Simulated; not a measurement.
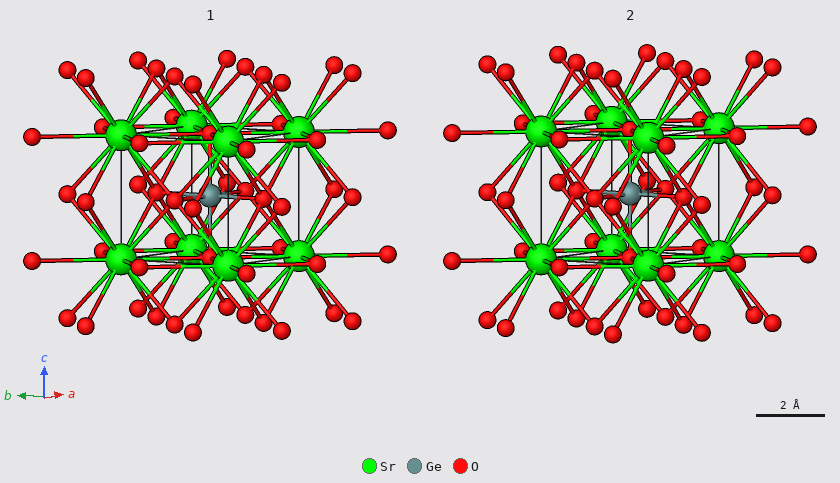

Two geometries of a crystal of SrGeO3 (built on the cubic perovskite type) at its r2SCAN-relaxed geometry: one is the relaxed structure, the other was perturbed away from it. The picture is a ball-and-stick view of the cell of the calculation, seen from a free direction.

Computed with DFT, r2SCAN, plane waves, PAW. Settings: plane-wave cutoff 500 eV; k-point mesh 6 × 6 × 6; occupations fixed; no spin polarisation.

Which one is perturbed?

Answer. Structure 1 is the perturbed one. The cell is strained by −3.0 % along c and none across it (volume −3.0 %). The atoms were relaxed with r2SCAN under that strain, and this is a single point on that geometry. Near-neighbour distances before and after: Ge–O 1.901 → 1.844 to 1.901 Å, O–Sr 2.689 → 2.649 to 2.689 Å. The space group (tolerance 0.01 Å) goes from Pm-3m (No. 221) to P4/mmm (No. 123). Energy change: +11.4 meV per atom. The pressure goes from 0.0 to 6.6 GPa. The principal stresses (compression positive) are 11.6 GPa along c and 4.1 GPa across it. All forces vanish by symmetry.

Timing: of two timed runs behind this (r2SCAN single point; inputs of 5 atoms), the shorter needed 4.1 s of wall time and the longer 6.4 s, on 4 threads of AMD EPYC (Zen 3). Launch command: `dft run input.yaml --threads 4 --pin off --max-ram 4608MiB --backend cpu --events-out ev --progress --plain --runs-dir out`. The hosts were shared, and the program was a development build.
